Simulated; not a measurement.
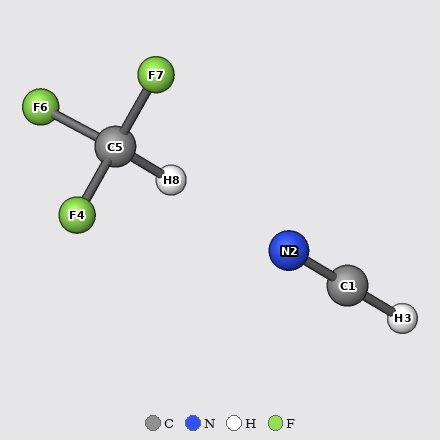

The system is the pair CHN···CHF₃; the picture shows the reference structure. 
- The turn is about an axis along (−0.94, 0.33, 0.05) in the frame of the relaxed pair, normal to the line between the partners.
- First axis: distance H8···N2. Second axis: turn of C1, N2, H3 about H8.
- Grid: 13 × 13 points.
- Points are written as (first, second).
- All energies are given in kcal/mol relative to the two partners far apart, frozen as in the relaxed pair, each in its own basis (no counterpoise correction).
- Theory: RKS PBE0-D4/def2-SVPD.

Its coordinates:

| atom | x (Å) | y (Å) | z (Å) |
| --- | --- | --- | --- |
| C | -0.2065 | -0.1140 | -2.8920 |
| N | -0.1242 | -0.0693 | -1.7447 |
| H | -0.2835 | -0.1558 | -3.9666 |
| F | 1.1747 | 0.7935 | 2.0270 |
| C | 0.1183 | 0.0652 | 1.6563 |
| F | 0.2558 | -1.1595 | 2.1711 |
| F | -0.9755 | 0.6189 | 2.1863 |
| H | 0.0409 | 0.0210 | 0.5623 |

Range: distance H8···N2 from 1.944 to 4.544 Å; turn of C1, N2, H3 about H8 from −60 to 60°.

**What landscape does the calculation give?**

The lowest grid point is at (2.318 Å, 0°), −4.49 kcal/mol from the two partners far apart, frozen as in the relaxed pair, each in its own basis (no counterpoise correction). It is the only kind of minimum in the scanned range. The highest grid point, (1.944 Å, 60°), lies 5.88 kcal/mol above the lowest. Round the minimum the two coordinates are nearly uncoupled.

```tsv
turn of C1, N2, H3 about H8 ↓, distance H8···N2 →	1.944	2.024	2.156	2.318	2.503	2.708	2.930	3.167	3.418	3.682	3.959	4.246	4.544
60	1.40	−0.35	−2.19	−3.29	−3.66	−3.53	−3.12	−2.60	−2.10	−1.66	−1.29	−1.01	−0.78
50	−0.46	−1.79	−3.14	−3.85	−3.96	−3.67	−3.18	−2.62	−2.11	−1.67	−1.31	−1.03	−0.81
40	−1.48	−2.57	−3.62	−4.11	−4.10	−3.74	−3.21	−2.65	−2.13	−1.69	−1.33	−1.05	−0.84
30	−2.13	−3.05	−3.92	−4.28	−4.19	−3.80	−3.26	−2.69	−2.16	−1.72	−1.36	−1.08	−0.87
20	−2.55	−3.37	−4.13	−4.40	−4.27	−3.86	−3.32	−2.74	−2.21	−1.75	−1.39	−1.11	−0.89
10	−2.80	−3.56	−4.25	−4.47	−4.31	−3.91	−3.37	−2.79	−2.25	−1.79	−1.41	−1.13	−0.91
0	−2.88	−3.63	−4.28	−4.49	−4.32	−3.92	−3.40	−2.82	−2.27	−1.80	−1.42	−1.13	−0.91
−10	−2.80	−3.56	−4.24	−4.47	−4.31	−3.91	−3.37	−2.79	−2.25	−1.79	−1.41	−1.13	−0.91
−20	−2.55	−3.37	−4.13	−4.41	−4.27	−3.87	−3.32	−2.74	−2.21	−1.75	−1.39	−1.11	−0.89
−30	−2.13	−3.05	−3.93	−4.29	−4.21	−3.81	−3.27	−2.69	−2.16	−1.72	−1.36	−1.08	−0.87
−40	−1.50	−2.59	−3.64	−4.13	−4.12	−3.76	−3.23	−2.66	−2.14	−1.69	−1.33	−1.05	−0.84
−50	−0.56	−1.88	−3.21	−3.90	−4.01	−3.72	−3.22	−2.66	−2.13	−1.68	−1.32	−1.03	−0.81
−60	1.02	−0.68	−2.45	−3.48	−3.80	−3.63	−3.20	−2.67	−2.14	−1.69	−1.31	−1.02	−0.79
```

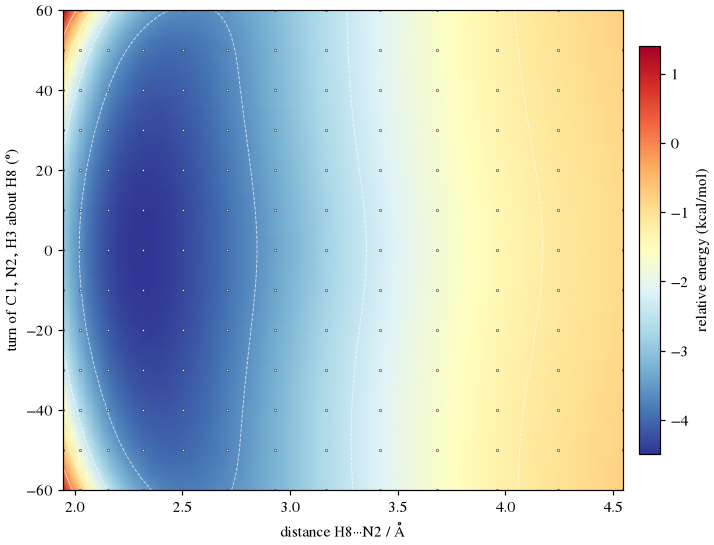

Drawn: a smooth colour map with a few white contour lines, dots at the grid points. Between grid points the surface is interpolated.

Each point was launched as `dft run input.yaml --threads 1 --pin off --max-ram 2560MiB --backend cpu --events-out ev --progress --plain --runs-dir out`. The whole map (169 points run) took 9.6 min on 1 thread of Intel(R) Xeon(R) 6975P-C (Granite Rapids) (shared host).
